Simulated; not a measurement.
## Cr: geometry relaxation (part 2 of 2)

The same run, continued: Cr (2 atoms in the cell); DFT, PBE, PAW with the program's default frozen-core files, scalar-relativistic, no spin polarisation; cutoff 420 eV, 17×17×9 k-mesh, Fermi–Dirac smearing of 0.1 eV. Its volume is 0.45 times that of the source entry. It belongs to a series of runs on one base structure; here: shape and atoms relaxed at 0.45 of the volume.

Geometry of the input (Å; fractional positions):
```
1.9078  0.0000  0.0000
-0.9539  1.6522  0.0000
0.0000  0.0000  3.4059
Cr 0.3333  0.6667  0.2500
Cr 0.6667  0.3333  0.7500
```

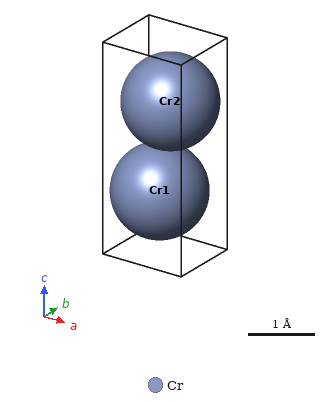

The geometry at step 2 of the log (spheres-only view of the cell of the calculation, seen slightly off an axis; atoms are numbered from 1 in the order of the input).

The program's output, continued
```
SCF iter   1: F=—  HF=-6736.518077 eV  |F-HF|=—  |Δ(HF+E_count)|=         —  Δρ=3.28e-3  dr2=2.63e-4  ethr=9.16e-7  ⟨swp⟩=2.0  Hψ=20661  notcnv=0
preconditioner: auto → none  [metal: Δε(μ)=0.032 eV  Ē_g=35.029 eV  σ=0.100 eV  W_gap=0.08  n_scr=2 (ndim 8)  ℏωp=55.5 eV  f_vac=0.000  D(μ)=1.45/eV (n_scr^D=22)]
SCF iter   2: F=—  HF=-6736.518028 eV  |F-HF|=—  |Δ(HF+E_count)|=   4.94e-5  Δρ=1.47e-3  dr2=4.33e-5  ethr=9.16e-7  ⟨swp⟩=1.0  Hψ=3630  notcnv=0
SCF iter   3: F=—  HF=-6736.518019 eV  |F-HF|=—  |Δ(HF+E_count)|=   8.73e-6  Δρ=1.11e-4  dr2=2.22e-7  ethr=1.55e-7  ⟨swp⟩=1.9  Hψ=4811  notcnv=0
iter 4 did not close the SCF: its close was put off for the readings that it lacked (scf_convergence_deferred on its scf_iter line)
SCF iter   4: F=-6736.518019 eV  HF=-6736.518019 eV  |F-HF|=1.31e-9  |Δ(HF+E_count)|=   1.12e-7  Δρ=6.59e-6  dr2=1.51e-9  ethr=7.92e-10  ⟨swp⟩=2.0  Hψ=5145  notcnv=0
iter 5 did not close the SCF: its close was put off for the readings that it lacked (scf_convergence_deferred on its scf_iter line)
SCF iter   5: F=-6736.518019 eV  HF=-6736.518019 eV  |F-HF|=2.21e-10  |Δ(HF+E_count)|=  5.28e-10  Δρ=2.09e-6  dr2=2.12e-10  ethr=5.41e-12  ⟨swp⟩=2.0  Hψ=6032  notcnv=0
SCF iter   6: F=-6736.518019 eV  HF=-6736.518019 eV  |F-HF|=0.00e0  |Δ(HF+E_count)|=  9.64e-11  Δρ=2.64e-7  dr2=2.33e-12  ethr=1.00e-12  ⟨swp⟩=4.0  Hψ=16173  notcnv=0
SCF 4 converged in 6 iterations: F = -6736.518019 eV  dr2 = 2.33e-12
relax step   4: F+E_penalty+E_count = -6736.51801892 eV  Δ(F+E_penalty+E_count) = -5.900e-3 eV  max|allowed force component| = 2.128e-16 eV/Å  Δτ_max = 0.0000 Å  P = +824.832 GPa  Ω = 10.735 Å³  energy of the carried Pulay correction = -9.292e-4 eV  fix = [volume]  reactions: volume +824.832 GPa  (6 SCF iters, dr2 threshold 2.00e-7 eV, accepted)
iter 1 solved again at ethr=5.80e-8 eV; its pass at ethr=3.10e-3 eV (dr2=1.62e-5 eV) is discarded
SCF iter   1: F=—  HF=-6736.518239 eV  |F-HF|=—  |Δ(HF+E_count)|=         —  Δρ=8.04e-4  dr2=1.60e-5  ethr=5.80e-8  ⟨swp⟩=2.0  Hψ=18358  notcnv=0
preconditioner: auto → none  [metal: Δε(μ)=0.044 eV  Ē_g=35.022 eV  σ=0.100 eV  W_gap=0.11  n_scr=2 (ndim 8)  ℏωp=55.5 eV  f_vac=0.000  D(μ)=1.43/eV (n_scr^D=22)]
SCF iter   2: F=—  HF=-6736.518231 eV  |F-HF|=—  |Δ(HF+E_count)|=   7.69e-6  Δρ=3.59e-4  dr2=2.63e-6  ethr=5.72e-8  ⟨swp⟩=1.0  Hψ=3630  notcnv=0
iter 3 did not close the SCF: its close was put off for the readings that it lacked (scf_convergence_deferred on its scf_iter line)
SCF iter   3: F=-6736.518231 eV  HF=-6736.518231 eV  |F-HF|=2.76e-9  |Δ(HF+E_count)|=   3.96e-8  Δρ=2.67e-5  dr2=1.26e-8  ethr=9.40e-9  ⟨swp⟩=1.4  Hψ=3999  notcnv=0
iter 4 did not close the SCF: its close was put off for the readings that it lacked (scf_convergence_deferred on its scf_iter line)
SCF iter   4: F=-6736.518231 eV  HF=-6736.518231 eV  |F-HF|=2.06e-10  |Δ(HF+E_count)|=   1.07e-8  Δρ=2.31e-6  dr2=2.50e-10  ethr=4.49e-11  ⟨swp⟩=2.5  Hψ=5863  notcnv=0
iter 5 did not close the SCF: its close was put off for the readings that it lacked (scf_convergence_deferred on its scf_iter line)
SCF iter   5: F=-6736.518231 eV  HF=-6736.518231 eV  |F-HF|=1.55e-11  |Δ(HF+E_count)|=  8.82e-11  Δρ=6.29e-7  dr2=1.68e-11  ethr=1.00e-12  ⟨swp⟩=2.0  Hψ=5641  notcnv=0
SCF iter   6: F=-6736.518231 eV  HF=-6736.518231 eV  |F-HF|=9.09e-13  |Δ(HF+E_count)|=  6.37e-12  Δρ=9.40e-8  dr2=2.72e-13  ethr=1.00e-12  ⟨swp⟩=4.2  Hψ=14629  notcnv=0
SCF 5 converged in 6 iterations: F = -6736.518231 eV  dr2 = 2.72e-13
relax step   5: F+E_penalty+E_count = -6736.51823096 eV  Δ(F+E_penalty+E_count) = -2.120e-4 eV  max|allowed force component| = 8.882e-16 eV/Å  Δτ_max = 0.0000 Å  P = +825.025 GPa  Ω = 10.735 Å³  energy of the carried Pulay correction = -9.627e-4 eV  fix = [volume]  reactions: volume +825.025 GPa  (6 SCF iters, dr2 threshold 2.00e-7 eV, accepted)
Initial wavefunctions: pseudopotential atomic-orbital guess (no wavefunctions were taken with the density)
iter 1 solved again at ethr=2.21e-8 eV; its pass at ethr=3.10e-3 eV (dr2=6.18e-6 eV) is discarded
SCF iter   1: F=—  HF=-6736.519095 eV  |F-HF|=—  |Δ(HF+E_count)|=         —  Δρ=1.29e-3  dr2=5.71e-6  ethr=2.21e-8  ⟨swp⟩=2.6  Hψ=23614  notcnv=0
preconditioner: auto → none  [metal: Δε(μ)=0.044 eV  Ē_g=35.021 eV  σ=0.100 eV  W_gap=0.11  n_scr=2 (ndim 8)  ℏωp=55.5 eV  f_vac=0.000  D(μ)=1.43/eV (n_scr^D=22)]
SCF iter   2: F=—  HF=-6736.519168 eV  |F-HF|=—  |Δ(HF+E_count)|=   7.25e-5  Δρ=6.46e-4  dr2=1.42e-6  ethr=2.04e-8  ⟨swp⟩=1.0  Hψ=3630  notcnv=0
SCF iter   3: F=—  HF=-6736.519195 eV  |F-HF|=—  |Δ(HF+E_count)|=   2.74e-5  Δρ=9.05e-6  dr2=1.37e-9  ethr=5.06e-9  ⟨swp⟩=1.0  Hψ=3630  notcnv=0
iter 4 did not close the SCF: its close was put off for the readings that it lacked (scf_convergence_deferred on its scf_iter line)
SCF iter   4: F=-6736.519195 eV  HF=-6736.519195 eV  |F-HF|=7.37e-11  |Δ(HF+E_count)|=   2.97e-9  Δρ=1.78e-6  dr2=1.10e-10  ethr=4.91e-12  ⟨swp⟩=2.0  Hψ=5826  notcnv=0
iter 5 did not close the SCF: its close was put off for the readings that it lacked (scf_convergence_deferred on its scf_iter line)
SCF iter   5: F=-6736.519195 eV  HF=-6736.519195 eV  |F-HF|=0.00e0  |Δ(HF+E_count)|=  1.36e-11  Δρ=4.55e-7  dr2=6.67e-12  ethr=1.00e-12  ⟨swp⟩=2.7  Hψ=5671  notcnv=0
SCF iter   6: F=-6736.519195 eV  HF=-6736.519195 eV  |F-HF|=0.00e0  |Δ(HF+E_count)|=  9.09e-13  Δρ=6.73e-8  dr2=1.15e-13  ethr=1.00e-12  ⟨swp⟩=3.6  Hψ=12969  notcnv=0
SCF 6 converged in 6 iterations: F = -6736.519195 eV  dr2 = 1.15e-13
relax step   6: F+E_penalty+E_count = -6736.51919543 eV  Δ(F+E_penalty+E_count) = -9.645e-4 eV  max|allowed force component| = 9.807e-16 eV/Å  Δτ_max = 0.0000 Å  P = +824.930 GPa  Ω = 10.735 Å³  fix = [volume]  reactions: volume +824.930 GPa  stress off target by 1.28e-2 GPa on what of the cell is left free  SCF on the basis re-selected at this cell (its energy is not comparable with the rows above)  (6 SCF iters)
basis re-selected at this cell: Δ(F+E_penalty+E_count) = -9.645e-4 eV, ΔP = -0.095 GPa vs the last step (what re-selecting the basis moved, of the pressure what is left beyond the Pulay correction that the steps carried, after the strain that the cell walked since its last selection, with what the two solves' SCF thresholds leave and, on support functions, any second-order correction that the steps lacked; it is no measure of the basis error at this ecutwfc). This SCF's stress stands 1.28e-2 GPa from its target on what of the cell is left free (relax.cell.stress_tol is 6.40e-1 GPa) and its largest allowed force component is 9.81e-16 eV/Å (relax.f_tol is 5.00e-3 eV/Å): within both
SCF converged after 6 iterations
Free energy (F): -6736.519195 eV
Harris-Foulkes:  -6736.519195 eV  (|F-HF|=0.00e0)
Internal energy: -6736.471357 eV  (E = F + TS)
E sigma→0 (E₀):  -6736.495276 eV
Entropy (-TS):   -0.047839 eV (-23.919 meV/atom)
Fermi energy:    43.735253 eV
--- Per-component energies (eV) ---
  E_band       = 360.111631
  E_kinetic    = 765.121205
  E_local      = -973.878632  (includes V_loc(G=0)·N_el)
  E_nonlocal   = 213.187213
  E_hartree    = 642.453163
  E_xc         = -294.731017
  E_vxc        = -377.720310  (∫ρ·V_xc dr)
  E_paw        = -2433.476358  (= ΣΔE_a)
  E_vpaw       = -551.504910  (= ΣTr[D̂ρ^β])
  E_aug_tail   = 0.000743  (compensation charges beyond the density's cutoff)
  E_ewald      = -4655.147674
  E_smearing   = -0.047839  (= −TS)
  E_closure    = 0.000000  (closes the sum)
  Σ components = -6736.519195   (vs F -6736.519195, Δ=0.00e0)
--- Forces (eV/Å), atoms counted from 1 ---
  atom   1  Cr     0.00000000     0.00000000     0.00000000
  atom   2  Cr    -0.00000000    -0.00000000     0.00000000
  max |Σ_I F_I| component: 5.55e-17 eV/Å
--- Stress (GPa, compression-positive) ---
      824.936302      -0.000000       0.000000
        0.000000     824.936302       0.000000
        0.000000       0.000000     824.917111
  P = ⅓ Tr σ = 824.9299 GPa (8249.299 kbar)
--- Band table (eV; the first three rows and the last of 165) ---
  k-point 0: bands = ["-30.7279", "-27.8394", "-4.4118", "2.3267", "2.3267", "3.2825", "3.2825", "3.5192", "34.9296", "37.1805", "41.1357", "41.1357", "41.5756", "42.7986", "42.7986", "44.0901", "44.0901", "48.9519", "48.9519", "51.3028", "67.2452", "68.1571"]
  k-point 1: bands = ["-30.6544", "-27.9450", "-4.1747", "2.3549", "2.3549", "3.2531", "3.2531", "3.2645", "35.0716", "37.4233", "40.9872", "40.9872", "41.4621", "42.6112", "42.6112", "44.4651", "44.4651", "49.0042", "49.0042", "50.7032", "66.7544", "68.7663"]
  k-point 2: bands = ["-30.4389", "-28.2407", "-3.4955", "2.4362", "2.4362", "2.5417", "3.1685", "3.1685", "35.4859", "37.9839", "40.7424", "40.7424", "41.2884", "42.1426", "42.1426", "45.3592", "45.3592", "49.0489", "49.0489", "49.1599", "66.0893", "69.8436"]
  k-point 164: bands = ["-27.3993", "-27.3635", "-2.9094", "-2.8430", "-1.4085", "-0.9525", "2.2177", "2.2972", "36.8299", "37.2561", "37.9800", "38.7337", "42.2334", "42.3715", "44.3240", "44.6099", "49.1998", "49.3944", "62.8823", "63.2653", "65.4932", "66.1080"]
--- Relaxed structure (5 steps of the walk, 5 accepted, 1 SCFs on fresh bases) ---
  F+E_penalty+E_count = -6736.51919543 eV   max|allowed force component| = 9.807e-16 eV/Å   (the final SCF, on the basis selected at the relaxed cell)
  cell:  # Å, volume = 10.7350 Å³
    - [1.9810878758171653, 7.106407482303827e-32, 1.3073510489234296e-18]
    - [-0.9905439379085826, 1.7156724275870165, -6.536755244617151e-19]
    - [2.3339893528461997e-18, -5.947001362390652e-34, 3.1583903680638383]
  atoms:
    - { symbol: Cr, position: [0.33333333333333337, 0.6666666666666667, 0.25000000000000006] }
    - { symbol: Cr, position: [0.6666666666666667, 0.33333333333333337, 0.7500000000000001] }
```

File rho_z.tsv
```
# z_ang	rho[e/angstrom^3]
# format = dft-planar-average/11
# lattice	1.981087876	0.000000000	0.000000000
# lattice	-0.990543938	1.715672428	-0.000000000
# lattice	0.000000000	-0.000000000	3.158390368
# sites	2
# site	24	0.000000000	1.143781618	0.789597592
# site	24	0.990543938	0.571890809	2.368792776
0.000000	9.533713e-1
0.131600	1.108766e0
0.263199	1.593885e0
0.394799	2.413714e0
0.526398	3.428223e0
0.657998	4.302358e0
0.789598	4.652090e0
0.921197	4.302358e0
1.052797	3.428223e0
1.184396	2.413714e0
1.315996	1.593885e0
1.447596	1.108766e0
1.579195	9.533713e-1
1.710795	1.108766e0
1.842394	1.593885e0
1.973994	2.413714e0
2.105594	3.428223e0
2.237193	4.302358e0
2.368793	4.652090e0
2.500392	4.302358e0
2.631992	3.428223e0
2.763592	2.413714e0
2.895191	1.593885e0
3.026791	1.108766e0
```

Trajectory as extended XYZ (Å, eV, eV/Å), 6 frames, from step=1 to step=6
```
2
Lattice="1.9078 0.0000 0.0000 -0.9539 1.6522 0.0000 0.0000 0.0000 3.4059" Properties=species:S:1:pos:R:3:forces:R:3 step=1 energy=-6736.27142 pressure_GPa=835.35
Cr    0.0000    1.1014    0.8515    0.0000   0.0000   0.0000
Cr    0.9539    0.5507    2.5544    0.0000   0.0000   0.0000
2
Lattice="1.9272 0.0000 0.0000 -0.9636 1.6690 0.0000 0.0000 0.0000 3.3376" Properties=species:S:1:pos:R:3:forces:R:3 step=2 energy=-6736.39553 pressure_GPa=829.28
Cr    0.0000    1.1127    0.8344    0.0000   0.0000   0.0000
Cr    0.9636    0.5563    2.5032    0.0000   0.0000   0.0000
2
Lattice="1.9680 0.0000 0.0000 -0.9840 1.7044 0.0000 0.0000 0.0000 3.2004" Properties=species:S:1:pos:R:3:forces:R:3 step=3 energy=-6736.51212 pressure_GPa=824.52
Cr    0.0000    1.1362    0.8001    0.0000   0.0000   0.0000
Cr    0.9840    0.5681    2.4003    0.0000   0.0000   0.0000
2
Lattice="1.9784 0.0000 0.0000 -0.9892 1.7133 0.0000 0.0000 0.0000 3.1670" Properties=species:S:1:pos:R:3:forces:R:3 step=4 energy=-6736.51802 pressure_GPa=824.83
Cr    0.0000    1.1422    0.7917    0.0000   0.0000   0.0000
Cr    0.9892    0.5711    2.3752    0.0000   0.0000   0.0000
2
Lattice="1.9811 0.0000 0.0000 -0.9905 1.7157 0.0000 0.0000 0.0000 3.1584" Properties=species:S:1:pos:R:3:forces:R:3 step=5 energy=-6736.51823 pressure_GPa=825.02
Cr    0.0000    1.1438    0.7896    0.0000   0.0000   0.0000
Cr    0.9905    0.5719    2.3688    0.0000   0.0000   0.0000
2
Lattice="1.9811 0.0000 0.0000 -0.9905 1.7157 0.0000 0.0000 0.0000 3.1584" Properties=species:S:1:pos:R:3:forces:R:3 step=6 energy=-6736.51919 pressure_GPa=824.93
Cr    0.0000    1.1438    0.7896    0.0000   0.0000   0.0000
Cr    0.9905    0.5719    2.3688    0.0000   0.0000   0.0000
```

Summary

- outcome: converged
- space group (tolerance 0.01 Å): P6₃/mmc (194)
- electrons treated: 28
- free energy: −6736.5192 eV
- Fermi energy: 43.735 eV
- pressure: 824.93 GPa
- final volume: 10.74 Å³
- largest force (length of the vector) at the end: under 0.001 eV/Å
- final cell: a = 1.981 Å, b = 1.981 Å, c = 3.158 Å, α = 90.00°, β = 90.00°, γ = 120.00°
- hardware: 1 thread of Arm Neoverse V2, 24 GiB of memory available, shared host
- wall time: 13 s
- peak memory: 0.33 GiB

Notes

The run has no spin polarisation, so a magnetic state may lie lower. The cell is under a pressure of 825 GPa at this level, so it is not at its volume of zero pressure.
